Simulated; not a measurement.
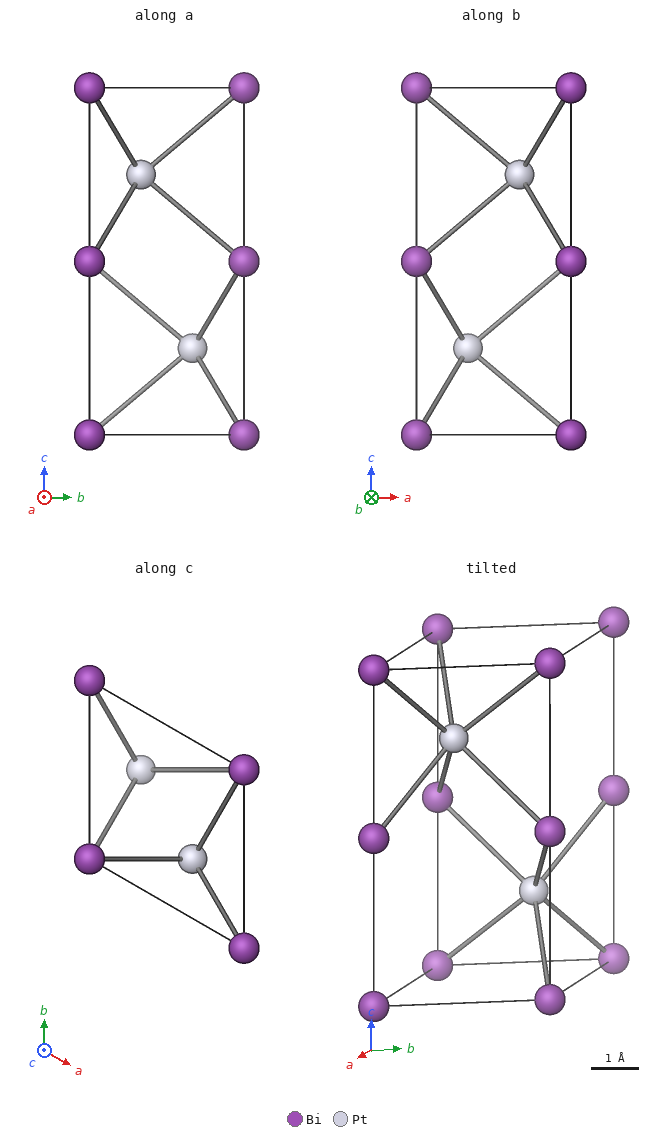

A ball-and-stick rendering, viewed along the a axis, along the b axis, along the c axis and slightly off an axis. The lines enclose the conventional unit cell; boundary atoms appear with their images.

Lattice parameters: a = 3.838 Å, b = 3.838 Å, c = 7.466 Å, α = 90.00°, β = 90.00°, γ = 120.00°.

Question: Put the structure into a table of Wyckoff sites.

Answer: Space group P6_3/mmc (No. 194).
| atom | site | x | y | z |
| --- | --- | --- | --- | --- |
| Bi | 2a | 0.0000 | 0.0000 | 0.0000 |
| Pt | 2c | 0.3333 | 0.6667 | 0.2500 |

The initial geometry was a structure type filled with these elements by a generator (whether the compound takes this form wasn't checked). The final geometry of a relaxation with DFT PBE, scalar-relativistic, plane waves, PAW is shown.

Run time: the PBE cell relaxation behind this (4 atoms in its input) needed 2.7 min of wall time on one thread of Intel Xeon Platinum 8375C (Ice Lake), with a peak memory of 0.56 GiB. The host was shared with other jobs. The program was a development build.
